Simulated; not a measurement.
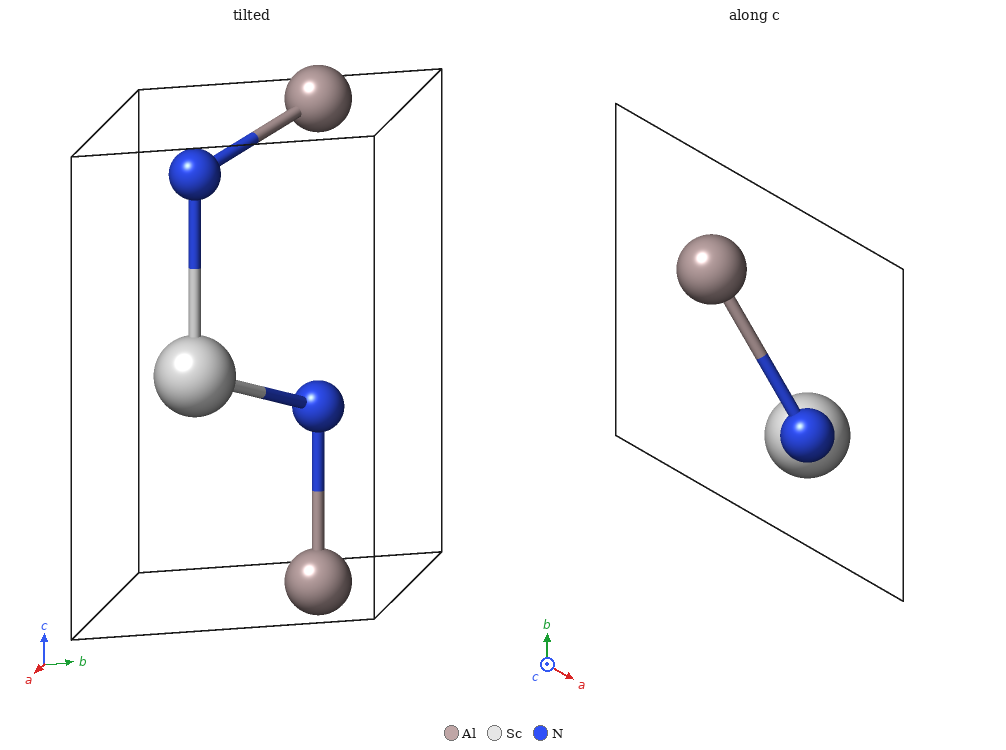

Drawn in the ball-and-stick manner and seen slightly off an axis and along the c axis. The frame is the conventional unit cell; atoms at its boundary are shown with their periodic copies.

ScAlN₂, space group P3m1 (No. 156), a = 3.334 Å, b = 3.334 Å, c = 5.185 Å, α = 90.00°, β = 90.00°, γ = 120.00°. It goes back to a structure type filled with these elements by a generator (whether the compound takes this form wasn't checked). The cell was then strained or its atoms displaced on purpose. The program was used for an electronic-structure calculation on it.

This one geometry was computed with an electronic-structure code (DFT, plane waves, PAW) at three levels of theory: r2SCAN, HSE06 and PBE. It was relaxed with r2SCAN and then strained.

**Which level gives the highest pressure at this volume, and what does that say about its equilibrium volume?**

Highest: PBE (0.9 GPa), which points to the largest equilibrium volume. Lowest, with the smallest volume: HSE06 (-2.4 GPa). Levels within 0.5 GPa of each other can't be told apart.

**How does the band gap change with the level of theory?**

PBE: a gap of 3.20 eV, indirect, though the smallest direct gap is only 3 meV larger; r2SCAN: a gap of 3.60 eV, direct; HSE06: a gap of 4.41 eV, indirect.

**Collect the results in a table.**

| level | cutoff (eV) | k-mesh of the run's cell | gap (eV) | pressure (GPa) |
| --- | --- | --- | --- | --- |
| r2SCAN | 500 | 12×12×6 | 3.60 | -1.8 |
| HSE06 | 420 | 6×6×4 | 4.41 | -2.4 |
| PBE | 420 | 12×12×6 | 3.20 | 0.9 |

Gaps are taken on the k-mesh, the band path or extra points of each run.

Wall-clock times with 4 atoms in the input: PBE single point, 1.5 s; r2SCAN single point, 3 s; HSE06 single point, 22 s. They ran on 4 threads (processor not recorded). Launch command: `dft run input.yaml --threads 4 --pin off --max-ram 3686MiB --backend cpu --events-out ev --progress --plain --runs-dir out`. Each time covers all that its run computed. The program was a development build.
